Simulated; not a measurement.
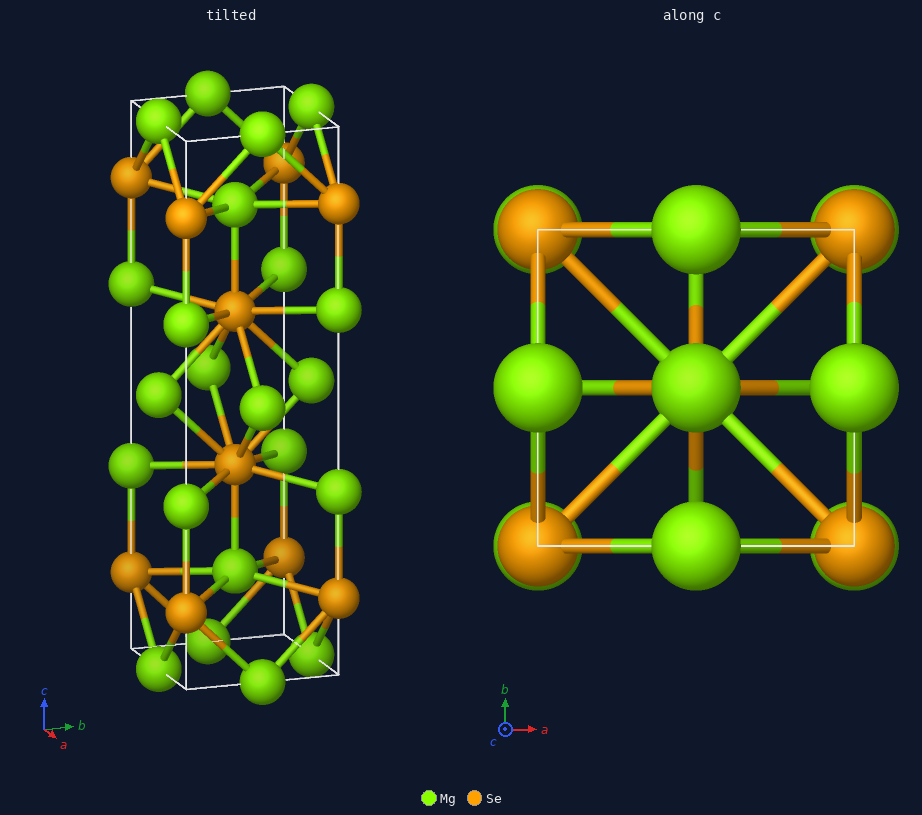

Ball-and-stick representation of a periodic structure, projected slightly off an axis and along the c axis. Atoms at the boundary of the conventional unit cell (the box) are drawn once for each face, edge or corner they touch. Cell: a = 4.15 Å, b = 4.15 Å, c = 14.55 Å, α = 90.00°, β = 90.00°, γ = 90.00°.

The model is a generated cell, made by putting these elements into a known structure type (the compound may or may not exist in this form); its atoms and cell weren't optimised. It went into a calculation with the program.

### Explain the picture.

Its composition is Mg$_{2}$Se. The symmetry is that of I4/mmm (No. 139), on a body-centred tetragonal lattice. The cell has 12 atoms, namely 8 Mg, 4 Se. Se is surrounded by nine Mg at about 2.8 to 3.0 Å. Mg takes two kinds of site: 4c with four Se in a square planar arrangement at about 2.9 Å; 4e with five Se in a distorted square pyramidal arrangement at about 2.8 to 3.0 Å. The bonds build a three-dimensional framework.

The calculation used DFT, PAW plane waves, PBEsol, spin-orbit, with plane waves up to 420 eV, k-points about 0.26 Å⁻¹ apart, Fermi-Dirac smearing of 0.1 eV, no moments seeded, so the run stays non-magnetic, spinor wavefunctions.

### Metal or not?

No gap: in this calculation bands cross the Fermi level.

### What net charge does each kind of atom have (Bader)?

Mg +0.82 to +1.25 e; Se -2.07 e.

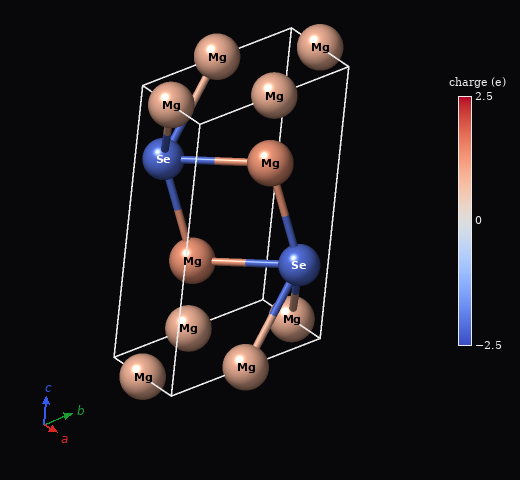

The atoms coloured by those charges. The run's cell of 6 atoms is drawn, so axes and origin can differ from the first picture.

### Do the forces and the stress vanish for this geometry?

No. The largest force is 0.33 eV/Å, on Se. The pressure is 1.3 GPa, so the cell would expand.

Cost: the run behind this (6 atoms in its input) needed 97 s on 2 threads (processor not recorded). The program was a development build.
